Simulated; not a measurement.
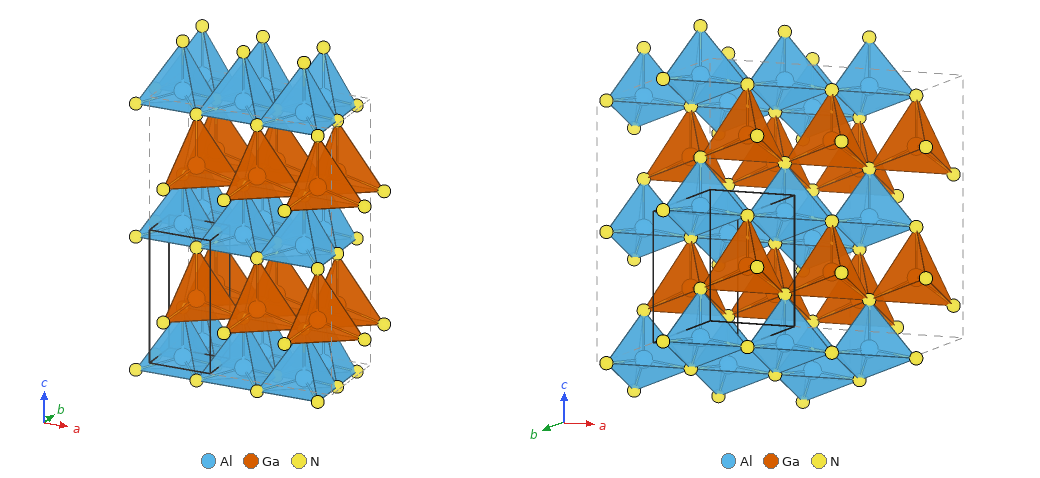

Polyhedra are drawn about Al and Ga (bonds: Al–N below 2.1 Å and Ga–N below 2.2 Å); other atoms are plain spheres. Two views of the same piece.

The compound is AlGaN2 (space group P3m1, No. 156), taken as the geometry relaxed with DFT, r2SCAN, plane waves, PAW; the starting structure was generated, so it need not be a known form of this composition.

**What figure surrounds each Al or Ga atom, and what does it share with the other drawn polyhedra?**

Al: AlN4 tetrahedron, sharing corners with twelve neighbours; Ga: GaN4 tetrahedron, sharing corners with twelve neighbours.

**What is the connectivity of the polyhedra: isolated, groups, chains, layers or framework?**

They form a three-dimensional framework of corner-sharing tetrahedra.

**How far apart are the centres of linked polyhedra?**

Centre to centre across a shared corner: 3.12 to 3.14 Å.

The r2SCAN relaxation behind this (4 atoms in its input) took 48 s (wall time) on 2 threads of Arm Neoverse N1. The command was `dft run input.yaml --threads 2 --pin off --max-ram 2211MiB --backend cpu --events-out ev --progress --plain --runs-dir out`. The host was shared, and the program was a development build.
